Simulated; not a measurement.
# SrGeO3: what the fields show

Input

```
crystal:
  lattice:
    - [3.8028195966, 0.0, 0.0]
    - [0.0, 3.8028195966, 0.0]
    - [0.0, 0.0, 3.6887350087]
  atoms:
    - { symbol: Sr, position: [0.0, 0.0, 0.0] }
    - { symbol: Ge, position: [0.5, 0.5, 0.5] }
    - { symbol: O, position: [0.5, 0.5, 0.0] }
    - { symbol: O, position: [0.5, 0.0, 0.5] }
    - { symbol: O, position: [0.0, 0.5, 0.5] }
kpoints:
  mp_grid: { grid: [6, 6, 6] }
  band_path:
    path: [[0.0, 0.0, 0.0], [0.0, 0.5, 0.0], [0.5, 0.5, 0.0], [0.5, 0.5, 0.5]]
    npoints: 1
hamiltonian:
  xc: r2scan
scf:
  occupations: { method: fixed }
  n_extra_bands: 5
output:
  forces: true
  stress: true
  eigenvalues: true
  write_density: true
  write_potential: true
  elf: true
  volumetric_format: npy
```

Run with:

```sh
dft run input.yaml --threads 4 --pin off --max-ram 4608MiB --backend cpu --events-out ev --progress --plain --runs-dir out
```

Below, planes, directions and counts refer to the conventional cell (a = 3.80 Å, b = 3.80 Å, c = 3.69 Å, α = 90.00°, β = 90.00°, γ = 90.00°).

Space group P4/mmm; started from the cubic perovskite prototype, which need not be the ambient phase; changed on purpose from its base cell (uniaxial z strain -3.0%); computed pressure about 7 GPa in this cell.

The calculation used an electronic-structure code, DFT, r2SCAN, plane waves, PAW.

Core electrons are frozen (PAW), and the valence fields are smoothed inside the atomic spheres.

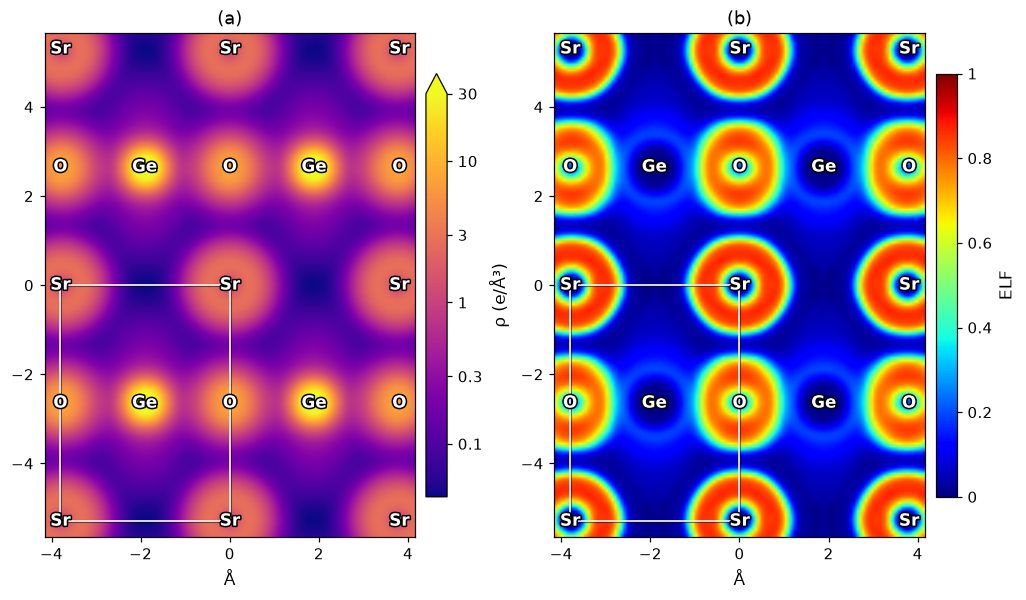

Figure 1. (a) valence pseudo-density; (b) electron localisation function on the (011̄) plane of the conventional cell.

> What does the map show?

- The plane passes through Sr, Ge and O nuclei.
- Sr–O (2.65 Å): ρ at the midpoint is about 0.19 e/Å³; the ELF is about 0.05 at the midpoint: a closed-shell, largely ionic contact.
- Ge–O (1.90 Å): ρ is about 0.78 e/Å³ halfway; the ELF peaks at about 0.80 in the valence shell of O, 0.6 Å from its nucleus, and is about 0.40 at the midpoint.
- Between the atoms the lowest density in this plane is 0.04 e/Å³.
- The features right at Sr lie inside the PAW spheres, where the map follows smoothed inner orbitals and isn't to be read closely.

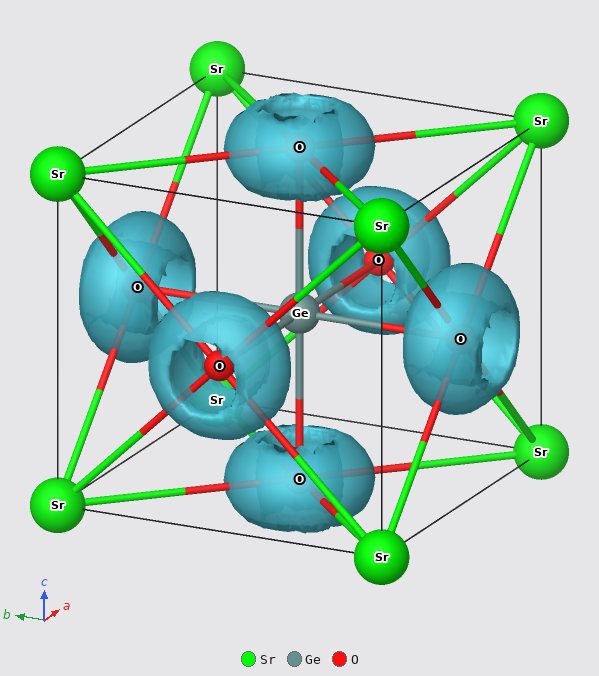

Figure 2. Isosurface of the electron localisation function at 0.8 (cyan), seen at an oblique angle. Core shells and regions of very low density are left out. Sticks mark near contacts.

> Describe the localisation domains.

At this value the surface marks out three regions wrapped around O (the valence shell of each), counted in one cell of 5 atoms. Regions shared between cells count once. Profiles from the grid: Ge–O (1.84 Å): the ELF peaks at about 0.80 in the valence shell of O, 0.6 Å from its nucleus, and is about 0.45 at the midpoint.

> Does the calculation give a band gap?

It is gapped, with a Kohn–Sham gap of 1.4 eV at the computed k-points (the band edges may lie off the mesh, which would make the gap smaller).

The r2SCAN single point behind this (5 atoms in its input) needed 6.4 s of wall time on 4 threads of AMD EPYC (Zen 3), with a peak memory of 0.52 GiB. The host was shared with other jobs. The program was a development build.
